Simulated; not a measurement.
# Single-point calculation of ZnO

System: ZnO (Fm-3m, 2 atoms in the cell).
Method: DFT, r2SCAN, plane waves, PAW, no spin polarisation.

The structure was built on a prototype by a generator. The run did not end well. The geometry comes from this level: r2SCAN. Figures and captions count atoms from 1; the log counts them from 0 in places.

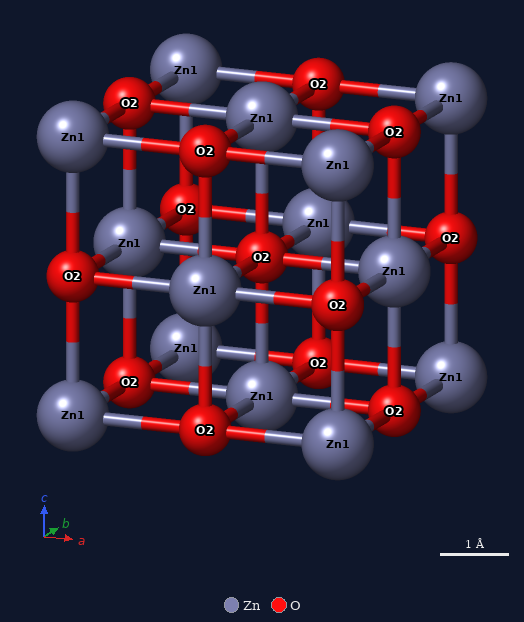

**Figure 1.** The input geometry (ball-and-stick view of the cell 4 times as large as that of the calculation, set on its symmetry axes, seen slightly off an axis; atoms are numbered from 1 in the order of the input).

### The input
```yaml
crystal:
  lattice:
    - [0.0, 2.1337703963, 2.1337703963]
    - [2.1337703963, 0.0, 2.1337703963]
    - [2.1337703963, 2.1337703963, 0.0]
  atoms:
    - { symbol: Zn, position: [0.0, 0.0, 0.0] }
    - { symbol: O, position: [0.5, 0.5, 0.5] }
kpoints:
  mp_grid: { grid: [8, 8, 8] }
hamiltonian:
  xc: r2scan
scf:
  occupations: { method: fixed }
  n_extra_bands: 4
  max_iter: 2
output:
  forces: true
  stress: true
  eigenvalues: true
```

Launch command:
```bash
dft run input.yaml --threads 4 --pin off --max-ram 3686MiB --backend cpu --events-out ev --progress --plain --runs-dir out
```

### Output
```
scf.n_extra_bands = 4 over 9 filled bands (N_el = 18.0): the run solves 13 bands
Engine: dft, aarch64-unknown-linux-gnu
Pseudopotentials: kind: paw
Pseudopotential: Zn, paw, valence charge 12, recommended cutoff 500 eV (meta_gga), Zn.paw
Pseudopotential: O, paw, valence charge 6, recommended cutoff 500 eV (meta_gga), O.paw
Functional definition: r2SCAN
  parameter k0 = 0.174
  parameter k1 = 0.065
  parameter a1 = 4.9479
  exchange = r2scan_x(k0 = k0, k1 = k1, a1 = a1)
  correlation = r2scan_c
Crystal: 2 atoms, lattice volume = 19.430 Å³
Basis set: ecut = 500 eV, 531 PW (Γ), exchange–correlation on 96×96×96 points (64 copies of the dense FFT grid, shifted against one another)
Bands: 13, of which v1, the nominal top of the filled ones, is band 9 counted from 1 (8 counted from 0)
Symmetry: 48 space group operations
Space group: Fm-3m (ITA 225), of the structure as read, at distance tolerance 2.7e-5 Å
k-points: 29 of 512
Non-local potential: Zn, projectors of the file, l = 0: 2, l = 1: 2, l = 2: 3, l = 3: 1
Non-local potential: O, projectors of the file, l = 0: 2, l = 1: 2, l = 2: 1
PAW form: soft (Blöchl's): semilocal exchange-correlation on the pseudo side does not see the compensation charge
PAW frozen core: Zn, regenerated for the run's functional (the file was generated under x = pbe(κ = 0.804, μ = 0.2195149727645171), c = pbe(β = 0.06672455060314922))
PAW frozen core: O, regenerated for the run's functional (the file was generated under x = pbe(κ = 0.804, μ = 0.2195149727645171), c = pbe(β = 0.06672455060314922))
PAW one-centre angular grid: Zn, 590 points (default); XC on 261 of its mesh's 2673 points in the sphere
PAW one-centre angular grid: O, 302 points (default); XC on 160 Gauss nodes
Initial density: superposition of atomic densities (neutral atoms: chi_scale 0, normalization atom), corrected by the library's trained network
Initial wavefunctions: pseudopotential atomic-orbital guess
Functional: x = r2scan, c = r2scan; τ floored in thin density (d = 2e-4 eV/Å³)
SCF iter   1: F=—  HF=-3894.710603 eV  |F-HF|=—  |Δ(HF+E_count)|=         —  Δρ=2.36e-2  dr2=5.22e-2  dr2_τ=4.79e-2  ethr=1.77e-3  ⟨swp⟩=5.1  Hψ=4303  notcnv=0
preconditioner: auto → none  [insulator: Δε(μ)=1.651 eV  Ē_g=17.265 eV  n_scr=8 (ndim 8)  ℏωp=35.7 eV  f_vac=0.000  ε∞_Penn≈5.3]
SCF iter   2: F=—  HF=-3894.721819 eV  |F-HF|=—  |Δ(HF+E_count)|=   1.12e-2  Δρ=4.44e-3  dr2=2.71e-3  dr2_τ=4.31e-4  ethr=2.90e-4  ⟨swp⟩=4.5  Hψ=2776  notcnv=0
Error: did not converge after 2 iterations: onsite_residual = 8.71e-3 (threshold 1.00e-7), under the density mixer `msr1`, which `scf.mixing.algorithm: auto` chose by the deck's other keys (type `scf.mixing.algorithm: msr1` to keep it); at k-index 0, counted from 0 in this SCF's own list of k-points, the highest band that the last eigensolve's fill by count filled, 8.339742 eV, and the lowest that it left empty, 11.370559 eV, lay 3.031e0 eV apart, the closest at any k-point: where those lie closer than the levels still move from one iteration to the next, and no symmetry of the run holds them equal, such a fill need not settle, and opposed starting moments at zero total moment, or else a narrow smearing, may settle it (`scf.occupations.method`, Limitations, in the input reference); raise `scf.max_iter`, which need not help a stalled SCF, or adjust the mixing (`scf.mixing`) or, under a smearing, its width (`scf.occupations.width`, in either direction: another width is another result); this SCF holds its density and magnetisation to the symmetry operations that it keeps, and cannot end on a state that breaks one of them: if the state sought breaks one, re-run with `crystal.symmetry.detect: false`, without `crystal.symmetry.time_reversal: true`, on a non-collinear deck whose state breaks time reversal, with `crystal.symmetry.time_reversal: false` beside it (there exact exchange or a DFT+U term alone can polarise the run; a magnetic state wants starting moments), where the deck allows it (that run may end on another state, and need not converge either); this run sums exchange and correlation on more points than the dense box has (`basis.xc_grid`), where a deck that converges on the dense box may not converge: try another level (where the key is left out runs that use forces, runs that use the stress, dielectric runs by a finite field, finite-displacement phonons, runs of phonons.displacement_patterns under a GGA or a meta-GGA, phonons by method: dfpt, dielectric runs by the response, runs on support functions, runs on PAW files under a meta-GGA or a hybrid on one, runs at kind: all_electron or under a hybrid on a GGA, runs under a text's formulas of a gradient, and runs on PAW files that evaluate rPW86 or Becke's exchange or LYP's correlation can take a finer level, which can go by the root key accuracy; a number is taken as typed), or, where it is served, `1`, the dense box, on which forces and the stress change with where the atoms sit on the grid; a lower level also moves a field's Born charges, by the response (dielectric, § Limitations, in the input reference) or by a finite field; under a meta-GGA, try another mixer (`scf.mixing.algorithm: anderson` or `broyden`); mind that the stability of the state on which such a run converges can go unchecked at the default of `scf.lower_state_search`; see `basis.xc_grid`, Limitations — the other mixer that `auto` picks from is left to try (`scf.mixing.algorithm: broyden`); it can need more iterations, either can converge an SCF that the other leaves open, and the two can end on different states; the input reference at `scf.mixing.algorithm` says more, and from which start to try it
```

### Outcome

| quantity | value |
| --- | --- |
| outcome | not converged |
| space group (tolerance 0.01 Å) | Fm-3m (225) |
| hardware | 4 threads of Arm Neoverse V1, 24 GiB of memory available, shared host |
| peak memory | 0.29 GiB |

### Diagnosis

Some settings of this run were drawn to be unusual or wrong. The run did not converge: “did not converge after 2 iterations: onsite_residual = 8.71e-3 (threshold 1.00e-7), under the density mixer `msr1`, which `scf.mixing.algorithm: auto` chose by the deck's other keys (type `scf.mixing.algorithm: msr1` to keep it) …” Its last values are not results.

Run time: the run behind this (2 atoms in its input, 2 SCF iterations) lasted 0.48 s of wall time on 4 threads of Arm Neoverse V1. The machine was shared, so the time is rough. The program was a development build.
